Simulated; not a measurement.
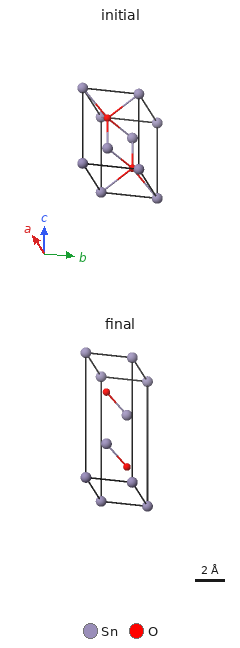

The structure of solid Sn$_{3}$O$_{2}$ (built on the A-type sesquioxide_164 type) (coarse preliminary run) before (top) and after (bottom) a relaxation, at one scale.

Style: ball-and-stick. Shown: the cell of the calculation, from a free direction.

Case: anti-A-type sesquioxide type (P-3m1, No. 164).

Level of theory: DFT PBE, scalar-relativistic, plane waves, PAW. (plane-wave cutoff 420 eV; k-point mesh 6 × 6 × 4; occupations gaussian; smearing width 0.1 eV; no spin polarisation; cell and atoms relaxed; force threshold 0.04 eV/Å; at most 70 steps)

**What changed between the two?**

The largest moves relative to the cell, 0.085 Å, are those of Sn atoms. Largest moves by element: Sn 0.085 Å, O 0.071 Å. The drawn cell changes as follows: a = b 4.060 → 3.352 Å (−17.4 %), c 6.317 → 10.457 Å (+65.5 %); the volume changes by +12.8 %. Some distances before and after: O–Sn 2.527 → 4.338 Å, O–Sn 2.809 → 3.155 Å, O–Sn 2.445 → 2.244 Å. Among the angles between lasting bonds that change: O–Sn–O 112.3° → 96.6°, Sn–O–Sn 112.3° → 96.6°. The space group stays P-3m1 (No. 164). Over 21 accepted moves (26 points after the start) the energy falls by 2.687 eV per cell of the calculation. Largest force component: 0.97 eV/Å at the start, 0.033 eV/Å at the end. Pressure: 10.23 GPa at the start and −0.01 GPa at the end. The line search rejected the trial step at point 15 of the run, counted from 0. The SCF was repeated 4 times at an unchanged geometry on a basis and grid sized afresh for the cell, which shifted the energy by 0.198 eV per cell of the calculation at most.

Cost: the PBE cell relaxation behind this (5 atoms in its input) took 1.8 min (wall time) on one thread of Intel Xeon Platinum 8375C (Ice Lake), with a peak memory of 0.41 GiB. Command: `dft run input.yaml --threads 1 --pin off --max-ram 2560MiB --backend cpu --events-out ev --progress --plain --runs-dir out`. The host was shared, and the program was a development build.
